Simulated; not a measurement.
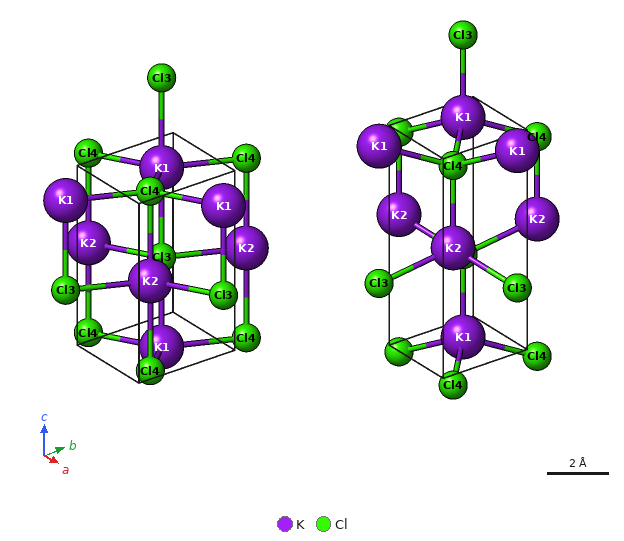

Two geometries of a crystal of KCl (built on the wurtzite type), drawn at one scale. One is the start of a relaxation, the other its converged end. A ball-and-stick model of the cell of the calculation, seen slightly off an axis.

These are results of DFT, PBEsol, plane waves, PAW, not measurements. Settings: plane-wave cutoff 420 eV; k-point mesh 6 × 6 × 4; occupations fermi dirac; smearing width 0.03 eV; no spin polarisation; cell and atoms relaxed; force threshold 0.01 eV/Å; at most 120 steps.

> Which of the two is the end point?

The left one is the relaxed one. After 10 accepted moves (13 points after the start) the energy has fallen by 113 meV per atom. Largest force component: 0.025 eV/Å at the start, under 0.0001 eV/Å at the end. Pressure: 3.19 GPa at the start and 0.00 GPa at the end. The line search rejected the trial step at point 9 of the run, counted from 0. The SCF was repeated twice at an unchanged geometry on a basis and grid sized afresh for the cell, which shifted the energy by 1.1 meV per atom at most. The largest moves relative to the cell, 0.39 Å, are those of K1, K2, Cl3 and Cl4. Cl4 goes along +c. Largest moves by element: Cl 0.39 Å, K 0.39 Å. The volume changes by +6.7 %, with a = b 4.637 → 5.298 Å (+14.3 %), c 7.572 → 6.188 Å (−18.3 %). Among the contacts that change: K1–Cl3 4.732 → 3.094 Å, K1–Cl3 (another image) 2.839 → 3.094 Å, K1–Cl4 2.839 → 3.059 Å. New near contacts form: K1–Cl3 (4.73 → 3.09 Å), K2–Cl4 (4.73 → 3.09 Å). Among the angles between lasting bonds that change: Cl3–K1–Cl4 109.5° → 90.0°, K1–Cl3–K2 109.5° → 90.0°, Cl4–K1–Cl4 109.5° → 120.0°. The space group (tolerance 0.01 Å) goes from P6_3mc (No. 186) to P6_3/mmc (No. 194).

The PBEsol relaxation behind this (4 atoms in its input) took 28 s of wall time on 2 threads of Arm Neoverse V2, with a peak memory of 0.36 GiB. Launch command: `dft run input.yaml --threads 2 --pin off --max-ram 2211MiB --backend cpu --events-out ev --progress --plain --runs-dir out`. The host was shared with other jobs. The program was a development build.
